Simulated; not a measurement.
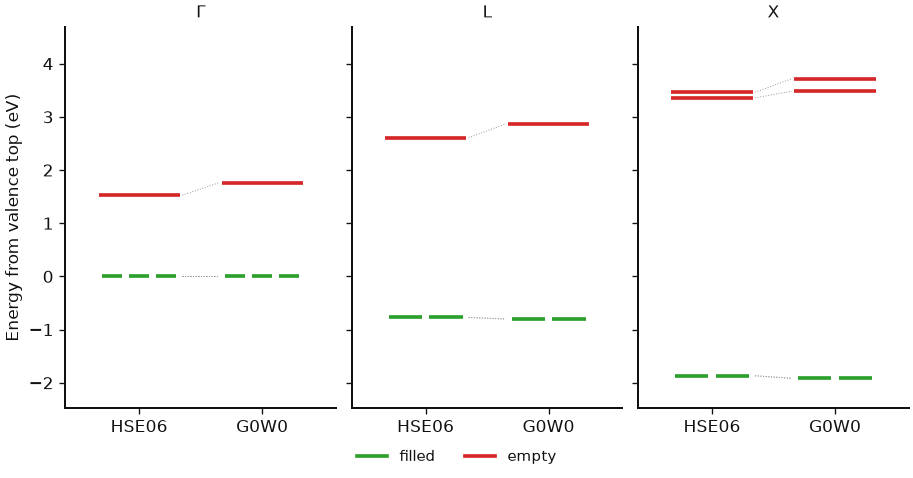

Levels at Γ, L and X in HSE06 and in G0W0, each set counted from its own valence top. Degenerate partners of corrected states are drawn at the same energy.

System: zincblende CdTe, space group F-43m, 2 atoms in the primitive cell, relaxed with r2SCAN; cubic a = 6.560 Å. Starting point: HSE06, built-in PAW set, no spin polarisation, no spin-orbit coupling, 4×4×4 k mesh, 420 eV cutoff, fixed occupations. Many-body step: G0W0 with empty bands 265, screening cutoff 140 eV and frequency treatment contour deformation.

By how much does the gap open?

Answer. Over the k points that were corrected, the smallest gap goes from 1.53 eV in HSE06 (direct at Γ) to 1.76 eV in G0W0 (direct at Γ), a change of +0.23 eV (+15 %).

Is the correction a rigid shift of the empty levels?

Answer. Counted from the valence top, the lowest empty level moves by +0.23 eV at Γ, +0.26 eV at L and +0.12 eV at X; over the 5 points that were corrected the shifts run from +0.12 to +0.29 eV: a spread of 0.17 eV on a mean of 0.23 eV, so one scissor shift doesn't describe this level. Only two empty levels a point were corrected, so a higher one could drop under them.

What are the quasiparticle weights at the band edges?

Answer. The quasiparticle weight (renormalisation factor) lies between 0.76 and 0.80 for the top filled and first empty levels.

| k point | HSE06 direct gap (eV) | G0W0 direct gap (eV) |
| --- | --- | --- |
| Γ | 1.53 | 1.76 |
| L | 3.38 | 3.67 |
| X | 5.23 | 5.40 |

The filled d shell of Cd makes GW gaps converge slowly, so they lie under their value at the basis limit. Spin-orbit coupling is left out, which matters for Te. The k mesh is thin for GW. The PAW data sets were made with another functional. Bands, cutoffs and mesh are finite, so these values aren't at the basis limit.

The run behind this (2 atoms in its input) took 84 s (wall time) on 2 threads of Intel Xeon Platinum 8488C (Sapphire Rapids), with a peak memory of 1.1 GiB. Command: `dft run input.yaml --threads 2 --pin off --max-ram 3686MiB --backend cpu --events-out ev --progress --plain --runs-dir out`. The host was shared with other jobs. The program was a development build.
